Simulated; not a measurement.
```cif
data_structure
_symmetry_space_group_name_H-M 'P 1'
_symmetry_Int_Tables_number 1
_cell_length_a 4.2762
_cell_length_b 4.2762
_cell_length_c 4.2762
_cell_angle_alpha 90.000
_cell_angle_beta 90.000
_cell_angle_gamma 90.000
_cell_volume 78.20
loop_
_atom_site_label
_atom_site_type_symbol
_atom_site_fract_x
_atom_site_fract_y
_atom_site_fract_z
_atom_site_occupancy
Gd1 Gd 0.00000 0.00000 0.00000 1
Pd1 Pd 0.00000 0.50000 0.50000 1
Pd2 Pd 0.50000 0.00000 0.50000 1
Pd3 Pd 0.50000 0.50000 0.00000 1
B1 B 0.50000 0.50000 0.50000 1
```

Space group Pm-3m; a generated structure, not necessarily the stable one; spin-polarised.

The calculation used DFT PBEsol, scalar-relativistic, plane waves, PAW.

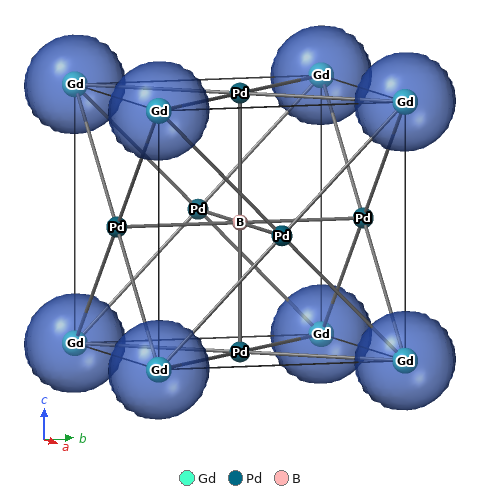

GdBPd3. Isosurface of the spin density at +0.4 e/Å³ (blue), seen slightly off an axis. Sticks mark near contacts.

In a PAW calculation such maps are meaningful between the atoms, not at the nuclei.

Question: Where is the spin, and how is it ordered?

Answer: The spin density sits on Gd: +6.9 μB in one cell of 5 atoms: parallel moments, as they must be, since the calculation's own cell holds one magnetic site. The cell of the calculation (5 atoms) carries 7.1 μB of net spin moment.

Run time: the PBEsol cell relaxation behind this (5 atoms in its input) took 2.9 s of wall time on 8 threads of AMD EPYC 9R45 (Zen 5), with a peak memory of 0.7 GiB. The command was `dft run input.yaml --threads 8 --pin off --max-ram 14336MiB --backend cpu --events-out ev --progress --plain --runs-dir out`. The host was shared, so the time is rough. The program was a development build.
